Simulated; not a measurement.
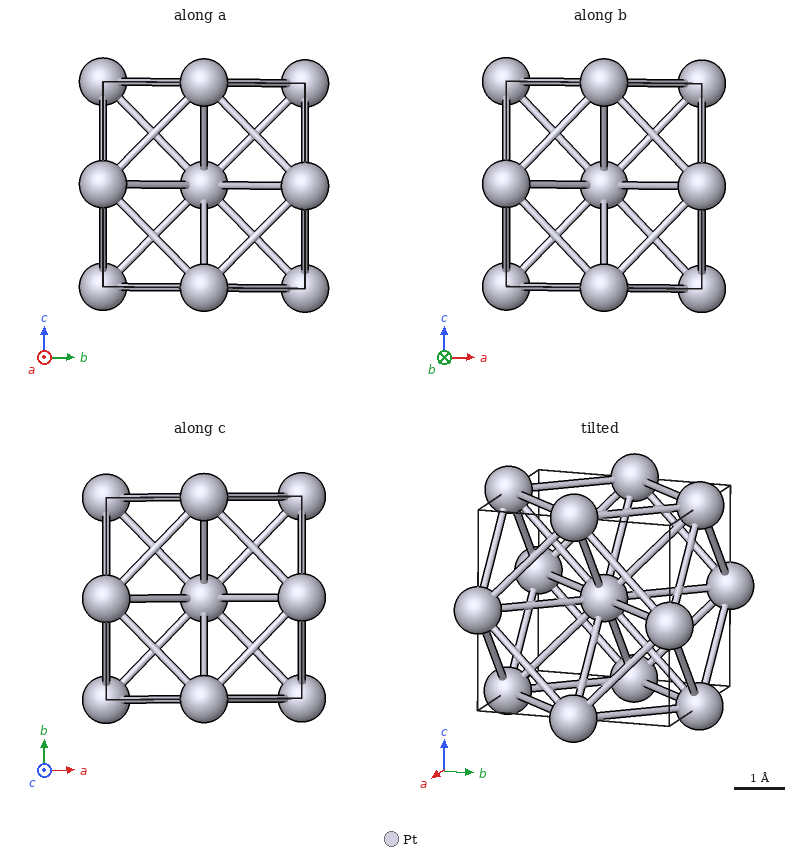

Shown here is a ball-and-stick view of the crystal, taken along the a axis, along the b axis, along the c axis and slightly off an axis. Thin lines show the drawn cell (a repeat of the simulation cell), with boundary atoms drawn in all their periodic places.

Lattice parameters: a = 3.9199 Å, b = 4.0469 Å, c = 4.1113 Å, α = 90.530°, β = 90.700°, γ = 89.575°.

Question: Set out the cell and atoms as a CIF in P1 with every atom of the cell.

Answer:
```cif
data_structure
_symmetry_space_group_name_H-M 'P 1'
_symmetry_Int_Tables_number 1
_cell_length_a 3.9199
_cell_length_b 4.0469
_cell_length_c 4.1113
_cell_angle_alpha 90.530
_cell_angle_beta 90.700
_cell_angle_gamma 89.575
_cell_volume 65.21
loop_
_atom_site_label
_atom_site_type_symbol
_atom_site_fract_x
_atom_site_fract_y
_atom_site_fract_z
_atom_site_occupancy
Pt1 Pt 0.5000 0.0000 0.0000 1
Pt2 Pt 0.0000 0.5000 0.0000 1
Pt3 Pt 0.0000 0.0000 0.5000 1
Pt4 Pt 0.5000 0.5000 0.5000 1
```

This is a generated cell, made by substituting some atoms of a known structure, not relaxed. It went into a calculation with the program.

At this level of theory the cell isn't at rest (stretched, at -14 GPa), so its distances can differ from those at equilibrium, the more so the softer the solid.

The run behind this took 15 s (wall time) on 2 threads (processor not recorded). The program was a development build.
